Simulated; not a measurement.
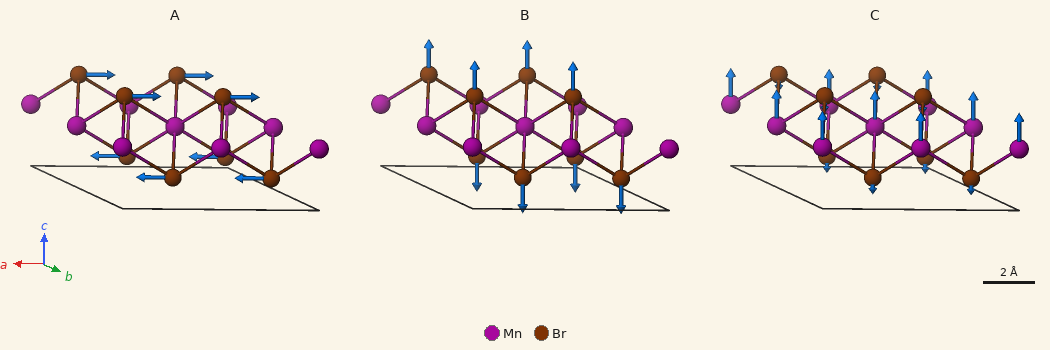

Modes of a free-standing layer of MnBr2 (a generated structure), space group P-3m1 (No. 164), at the zone centre (one member of each degenerate set). The blue arrows are the displacements of the atoms (eigenvector over the root of the mass), of arbitrary overall length and sign. A ball-and-stick model of the 2 × 2 repeat of the cell, outlined in the plane, without the vacuum, seen from a free direction.

Method: DFT PBE, scalar-relativistic, plane waves, PAW.

Frequencies are those without the non-analytic (LO–TO) term.

Q: Which are infrared-active and which Raman-active?

A: A is E_g, Raman-active by symmetry (78 cm⁻¹). B is A₁g, Raman-active by symmetry (138 cm⁻¹). C is A₂u, infrared-active by symmetry (219 cm⁻¹). The crystal has a centre of inversion, so no mode is both.

The PBE phonon run behind this took 8.9 min (wall time) on one thread of Intel Xeon Platinum 8223CL (Skylake/Cascade Lake), with a peak memory of 2.1 GiB. The host was shared, and the program was a development build.
